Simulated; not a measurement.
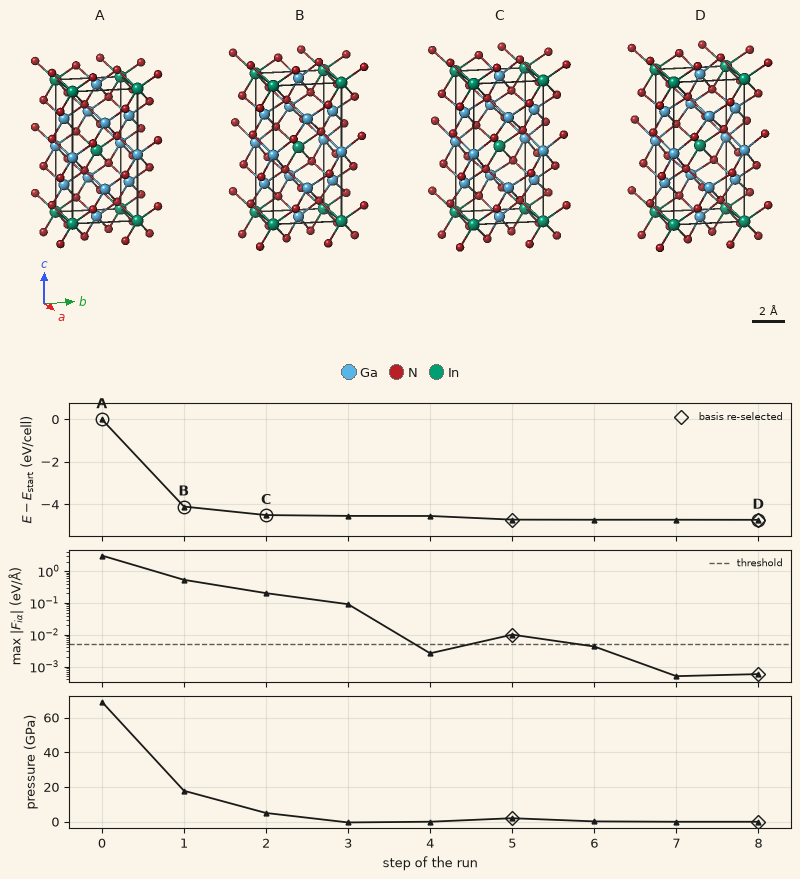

Frames of a relaxation of a crystal of InGa3N4 (a generated structure, set up in I-42m), marked on the history of the run. Style: ball-and-stick. Shown: the conventional cell (2 times the calculation's cell), slightly off an axis. Lengths and directions refer to the drawn axes.

Computed with DFT, PBE, plane waves, PAW. Set-up: plane-wave cutoff 420 eV; k-point mesh 8 × 8 × 8; occupations fermi dirac; smearing width 0.02 eV; no spin polarisation; cell and atoms relaxed; force threshold 0.005 eV/Å.

Question: What happens along the run?

Answer: The energy falls by 4.725 eV per cell of the calculation in 6 accepted moves (8 points after the start). The largest force component goes from 3.1 to 0.00058 eV/Å. The pressure goes from 69.11 to 0.00 GPa. At 2 points the geometry stayed and the basis and grid were re-selected for the new cell (energy shift of 0.173 eV per cell of the calculation at most each time). The largest moves relative to the cell, 0.13 Å, are those of N atoms. Ga and In stay in place. The drawn cell changes as follows: a = b 4.315 → 4.679 Å (+8.4 %), c 8.631 → 9.306 Å (+7.8 %); the volume changes by +26.7 %. Among the contacts that change: In–N 1.869 → 2.156 Å, Ga–N 1.869 → 1.987 Å. Among the angles between lasting bonds that change: N–Ga–N 109.5° → 102.7°, Ga–N–In 109.5° → 105.5°, N–Ga–N 109.5° → 113.0°. The space group stays I-42m (No. 121). The run took 62 s on 4 threads of Arm Neoverse V1 (shared host), peak memory 0.55 GiB. Energy changes below include the shifts from bases selected anew. From step 0 to 1: N atoms move most (0.10 Å), volume +15.3 %, energy −4.101 eV per cell of the calculation. From step 1 to 2: N atoms move most (0.02 Å), volume +5.8 %, energy −0.400 eV per cell of the calculation. From step 2 to 8: volume +3.9 %, energy −0.223 eV per cell of the calculation.

| step | E − E(0), meV/atom | largest force component, eV/Å | pressure, GPa | volume, Å³/atom | note |
| --- | --- | --- | --- | --- | --- |
| 0 | 0.00 | 3.0809 | 69.11 | 10.046 |  |
| 1 | -512.67 | 0.5325 | 17.87 | 11.583 |  |
| 2 | -562.72 | 0.2035 | 5.07 | 12.253 |  |
| 3 | -567.56 | 0.0913 | -0.39 | 12.597 |  |
| 4 | -568.00 | 0.0026 | 0.02 | 12.572 |  |
| 5 | -589.58 | 0.0101 | 2.05 | 12.572 | same geometry, new basis |
| 6 | -590.17 | 0.0043 | 0.22 | 12.715 |  |
| 7 | -590.13 | 0.0005 | 0.00 | 12.732 |  |
| 8 | -590.63 | 0.0006 | 0.00 | 12.732 | same geometry, new basis |
